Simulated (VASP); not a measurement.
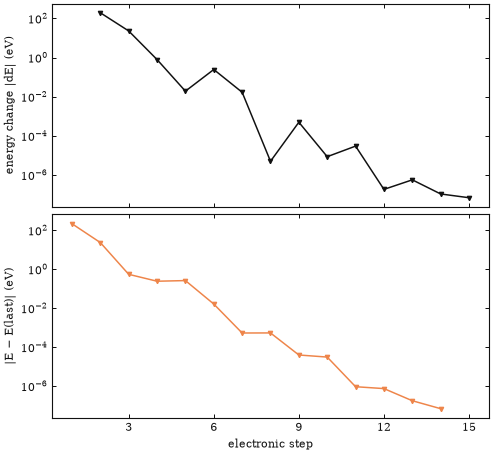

Figure. Electronic steps of a calculation: energy change |dE|, distance of the free energy from its last value. The run: SnSe2 (P-3m1, 3 atoms in the cell), by VASP 6.6.1, DFT, PBE, plane waves, PAW; cutoff 520 eV, 12×12×4 k-mesh, Fermi–Dirac smearing of 0.02 eV.

It converged, after 15 steps. The energy change falls unevenly and jumps up by a factor of two or more 4 times on the way down, most sharply at step 9 (by a factor of about 100). The jump at step 6 comes where the charge density, held fixed for the first 5 steps, starts to be updated. The energy change starts near 200 and ends near 7 × 10⁻⁸ eV.

Cost: a run of the PBE single point behind this (3 atoms in its input) took 71 s (wall time) on one MPI rank of Intel Xeon Platinum 8488C. Launch command: `mpirun -np 1 vasp_std`. The host was shared, so the time is rough.
